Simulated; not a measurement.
TiB

```yaml
crystal:
  lattice:
    - [3.28438, 0.00000, 0.00000]
    - [0.00000, 8.48804, 0.00000]
    - [0.00000, 0.00000, 3.05360]
  atoms:
    - { symbol: Ti, position: [0.00000, 0.14378, 0.25000] }
    - { symbol: Ti, position: [0.50000, 0.64378, 0.25000] }
    - { symbol: Ti, position: [0.00000, 0.85622, 0.75000] }
    - { symbol: Ti, position: [0.50000, 0.35622, 0.75000] }
    - { symbol: B, position: [0.00000, 0.44179, 0.25000] }
    - { symbol: B, position: [0.50000, 0.94179, 0.25000] }
    - { symbol: B, position: [0.00000, 0.55821, 0.75000] }
    - { symbol: B, position: [0.50000, 0.05821, 0.75000] }
```

Space group Cmcm; a structure generated by program, which may or may not match a known phase; computed without spin polarisation.

These are results of DFT PBE, scalar-relativistic, plane waves, PAW, not measurements.

The density is the valence pseudo-density of a PAW calculation; it isn't the true density close to the nuclei.

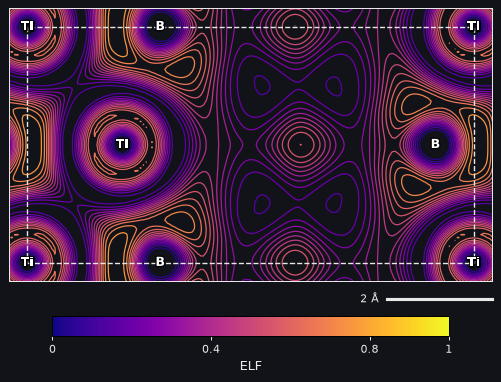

Figure 1. ELF on the (101) plane of the conventional cell.

> Read the bonding off the picture.

The section cuts through Ti and B sites.
Ti–B (2.36 Å): the ELF peaks at about 0.65 in the valence shell of B, 0.8 Å from its nucleus, and is about 0.25 at the midpoint.
Ti–Ti (2.88 Å): the ELF is about 0.20 at the midpoint: no localised pair shows between them.
Ti–B (2.53 Å): the ELF peaks at about 0.80 in the valence shell of B, 0.9 Å from its nucleus, and is about 0.35 at the midpoint.
The features right at Ti lie inside the PAW spheres, where the map follows smoothed inner orbitals and isn't to be read closely.

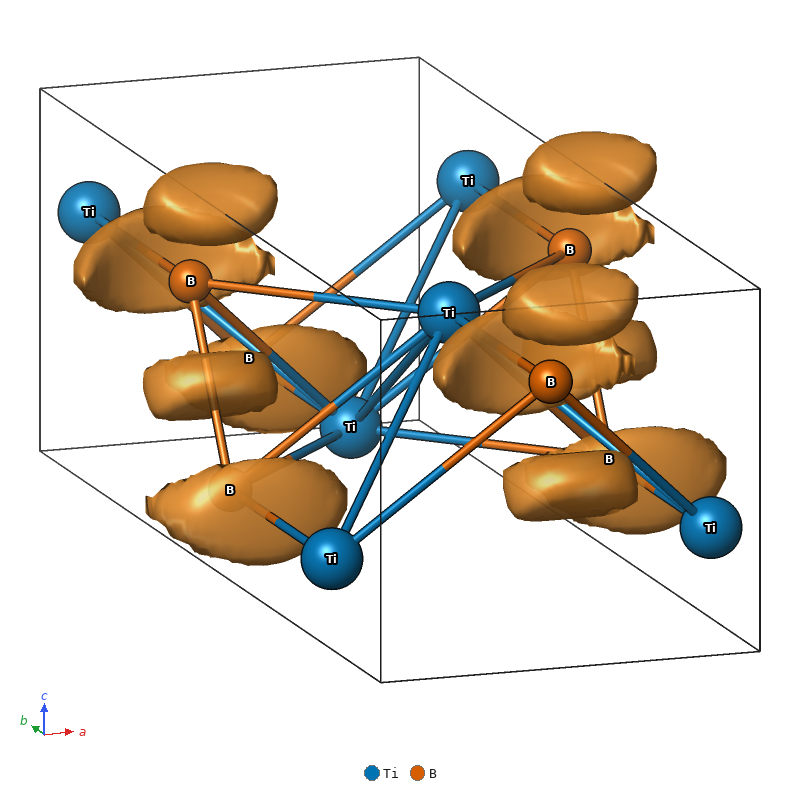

Figure 2. Isosurface of the ELF at 0.75 (orange), seen slightly off an axis. Only the valence region is drawn (cores and ρ < 0.01 e/Å³ removed). Sticks mark near contacts.

> Describe the localisation domains.

The ELF exceeds this value in four regions between bonded B–B atoms and four lobes of the valence shell of B pointing towards Ti (polar bonds), counted in one cell of 8 atoms. Any copies at cell faces, edges or corners count once. Along the contacts the grid gives the following. B–B (1.82 Å): the ELF peaks at about 0.85 between the atoms.

> How much charge does the calculation move between the atoms?

Electrons move from Ti towards B. Bader charges: Ti +1.24 and B −1.24 e.

> Metal or insulator at this level of theory?

It has no gap at the Fermi level in this calculation.

The PBE single point behind this (4 atoms in its input) needed 2.8 min of wall time on one thread of Intel Xeon Platinum 8259CL (Skylake/Cascade Lake), with a peak memory of 1.1 GiB. Launch command: `dft run input.yaml --threads 1 --pin off --max-ram 3072MiB --backend cpu --events-out ev --progress --plain --runs-dir out`. The host was shared, and the program was a development build.
